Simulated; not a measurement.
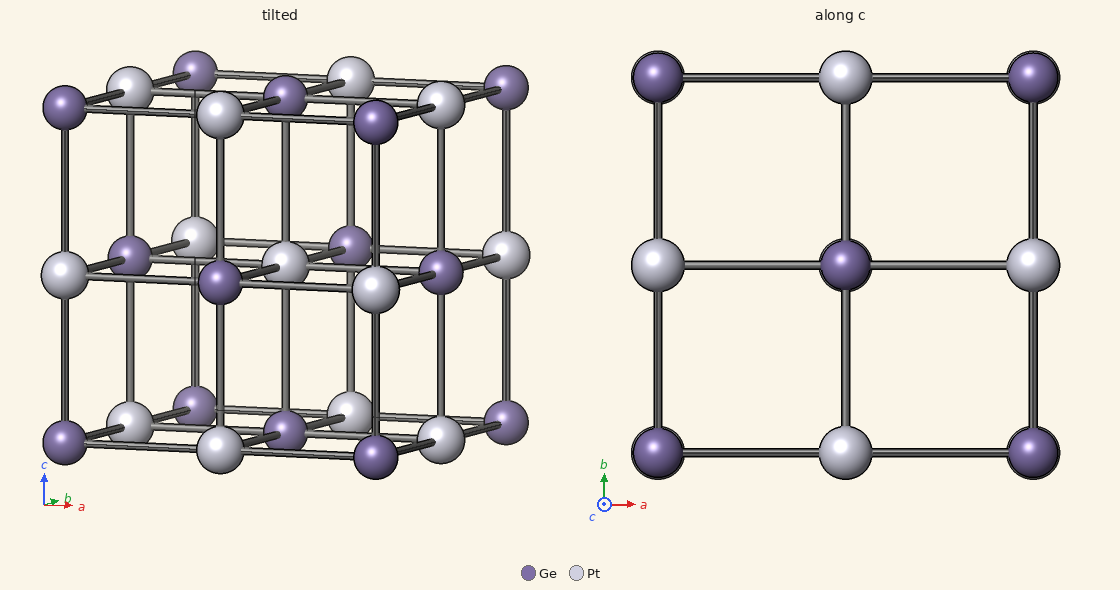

We look at a ball-and-stick model of the crystal slightly off an axis and along the c axis. The lines enclose the conventional unit cell; boundary atoms appear with their images. Cell: a = 5.21 Å, b = 5.21 Å, c = 5.21 Å, α = 90.00°, β = 90.00°, γ = 90.00°.

The structure was taken from a structure type filled with these elements by a generator (whether the compound takes this form wasn't checked). Earlier steps of the study, as a rule a relaxation of our own, may have changed the cell and positions, so they can lie some per cent off the listed ones. A calculation with the program used it as input.

Q: Caption:

A: Its composition is GePt. The structure has Fm-3m (No. 225) symmetry and a face-centred cubic lattice. The structure is of the kind named rock salt (NaCl type). Cell content: 4 Ge, 4 Pt, that is 4 formula units. Around each Ge lie six Pt in an octahedral arrangement at about 2.6 Å. Each Pt has six Ge in an octahedral arrangement at about 2.6 Å. The bonds build a three-dimensional framework.

All computed values are from DFT PBE, scalar-relativistic, plane waves, PAW. Settings: plane-wave cutoff 420 eV, k-points about 0.12 Å⁻¹ apart, Gaussian smearing of 0.1 eV, no spin polarisation.

Q: What does the calculation say: metal or gapped?

A: No gap: in this calculation bands cross the Fermi level.

Q: What net charge does each kind of atom have (Bader)?

A: Ge +0.65 e; Pt -0.65 e.

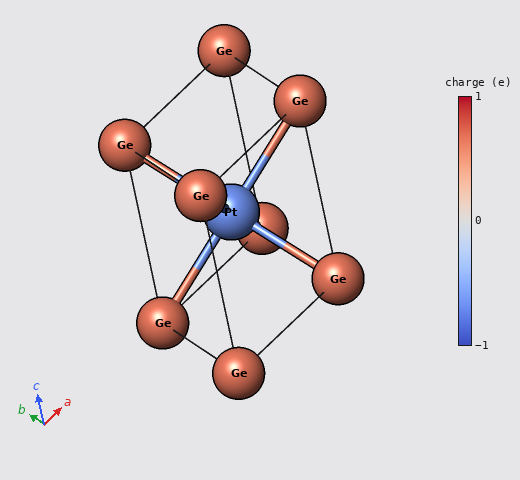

The atoms coloured by those charges. The run's cell of 2 atoms is drawn, so axes and origin can differ from the first picture.

Q: Does this geometry sit at a stationary point of the energy?

A: Yes. All forces vanish to within 0.01 eV/Å. The pressure is 0.0 GPa, close to zero.

Run time: the PBE single point behind this (2 atoms in its input) took 55 s on one thread of Intel Xeon at 2.5 GHz (Skylake/Cascade Lake), with a peak memory of 0.46 GiB. The command was `dft run input.yaml --threads 1 --pin off --max-ram 2560MiB --backend cpu --events-out ev --progress --plain --runs-dir out`. The host was shared, so the time is rough. The program was a development build.
